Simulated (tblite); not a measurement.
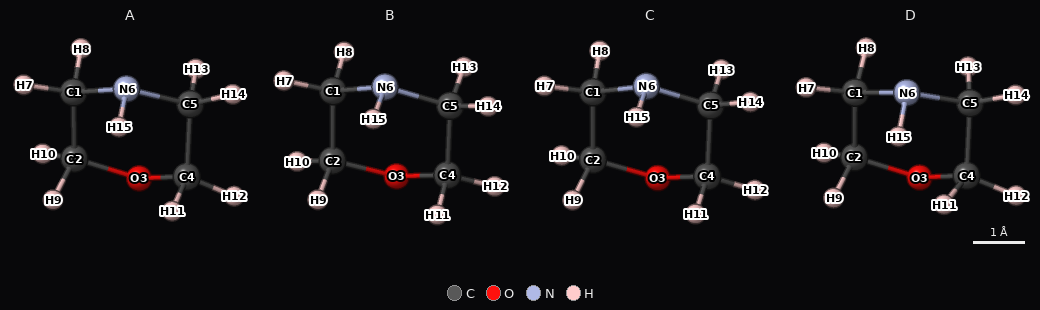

4 geometries from one relaxation of C₄H₉NO, in shuffled order. Style: ball-and-stick. Shown at a tilt.

These are results of tblite 0.8.0, GFN2-xTB geometry optimisation, gas phase, not measurements. 

**Order the frames from highest to lowest energy.**

D, A, C, B. They are steps 0, 7, 17, 50, at +0.537 eV, +0.131 eV, +0.032 eV relative to the last. After 50 geometry steps the energy has fallen by 0.537 eV. The largest moves after the best rigid fit, 0.39 Å, are those of H11, H14 and H15. Largest moves by element: H 0.39 Å, N 0.13 Å, C 0.12 Å, O 0.11 Å. Among the contacts that change: O3–C4 1.365 → 1.412 Å, N6–H15 1.050 → 1.018 Å, C4–H11 1.128 → 1.103 Å, C1–C2 1.509 → 1.534 Å. Among the angles between lasting bonds that change: O3–C4–H12 113.5° → 106.1°, C4–C5–N6 105.0° → 111.8°, C5–C4–H11 104.0° → 109.5°. Among other motions, torsion angles change about C4–C5 by about 25°, C5–N6 by about 20°.
